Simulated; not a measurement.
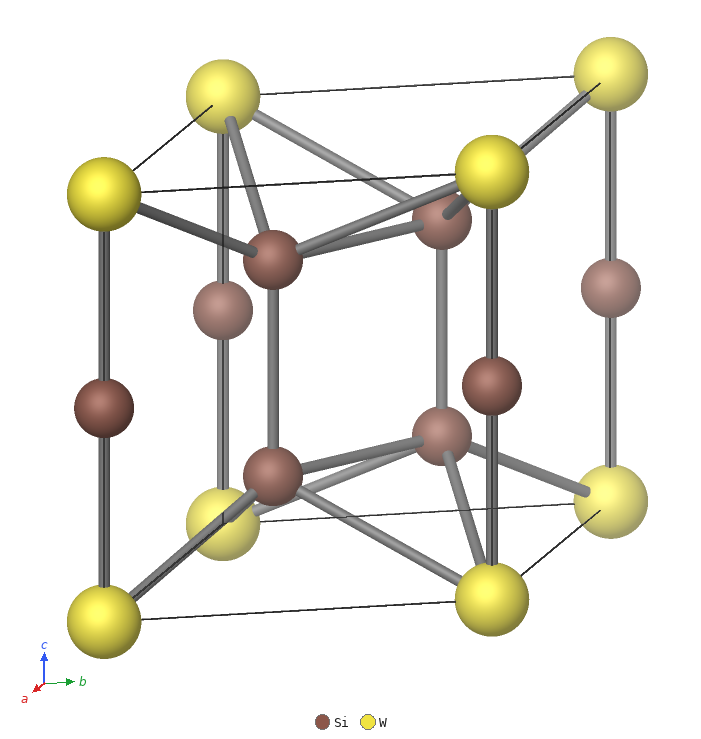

Drawn in the ball-and-stick manner and seen slightly off an axis. The edges of the conventional unit cell are marked. Cell: a = 4.47 Å, b = 4.47 Å, c = 4.98 Å, α = 90.00°, β = 90.00°, γ = 120.00°.

The cell started as a random cell made by a generator, so it need not be a real form of the compound. Earlier steps of the study, as a rule a relaxation of our own, may have changed the cell and positions, so they can lie some per cent off the listed ones. It was the input of a calculation with the program.

Question: State composition, symmetry and coordination.

Answer: The formula is Si5W. It takes space group P6/mmm (No. 191) on a primitive hexagonal lattice. Atoms per cell: 6 (5 Si, 1 W). Neighbours within bonding distance: Si 2 to 8 (mean 6.8) and W 14.

Electronic-structure method: unnamed code, DFT PBE, scalar-relativistic, plane waves, PAW. Parameters: E_cut = 420 eV, Brillouin-zone sampling on a 12×12×8 mesh, Gaussian smearing of 0.1 eV, no spin polarisation.

Question: Does it come out as a metal, or with a gap?

Answer: No gap: in this calculation bands cross the Fermi level.

Question: Predict the Bader charges.

Answer: Si -0.13 to +0.11 e; W +0.40 e.

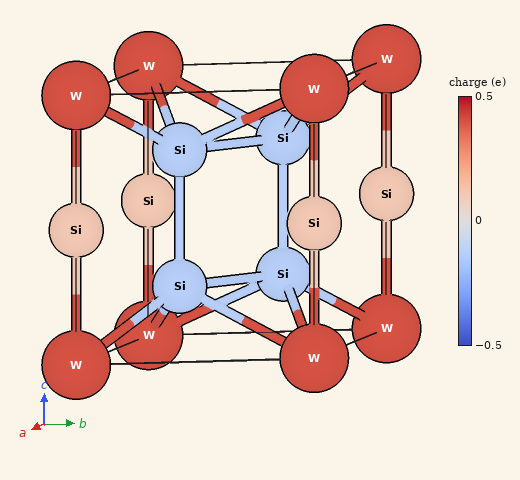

The atoms coloured by those charges. The run's cell of 6 atoms is drawn.

Question: Has the structure come to rest?

Answer: Yes. All forces vanish to within 0.01 eV/Å. The pressure is 0.0 GPa, close to zero.

Time and hardware: the PBE single point behind this (6 atoms in its input) needed 2.9 min of wall time on one thread of Intel Xeon at 2.5 GHz (Skylake/Cascade Lake), with a peak memory of 0.56 GiB. Launch command: `dft run input.yaml --threads 1 --pin off --max-ram 2560MiB --backend cpu --events-out ev --progress --plain --runs-dir out`. The host was shared, and the program was a development build.
